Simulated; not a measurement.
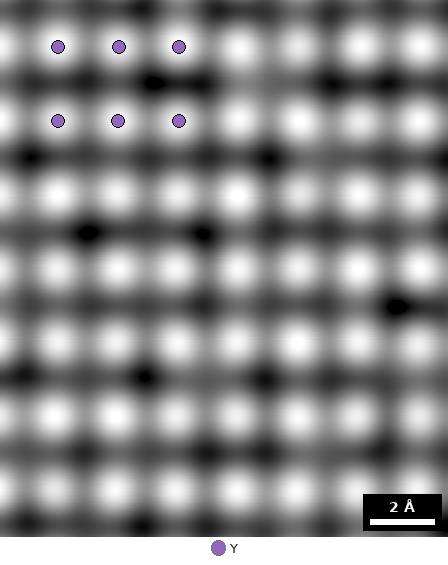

Z-contrast image of Y (Pm-3m, No. 221) along [211]. Simulated incoherent Z contrast: every atom adds Z^1.7 spread by a probe of 1.30 Å full width; channelling and multiple scattering are left out. The probe carries 15 % of its weight in a tail 2.5 times as wide. The display is stretched by a gamma of 0.65; percentages refer to the linear signal. A slight drift and the speckle of an amorphous layer were added. Structure used: a calculation's starting geometry; the starting structure was generated, so it need not be a known form of this composition.

Coloured dots in one corner mark the columns of the model.

What can be read from this image?

The columns repeat on a rectangular net of 1.89 × 2.31 Å (plane group p2mm). All columns are alike (Y). The shortest distance between visible columns is 1.89 Å in projection. Along the beam the structure repeats every 8.01 Å (by the cell; the image doesn't show it).

Cost: a run of the calculation behind this took 11 s (wall time) on 2 threads of Arm Neoverse V1, with a peak memory of 0.43 GiB. The host was shared, and the program was a development build.
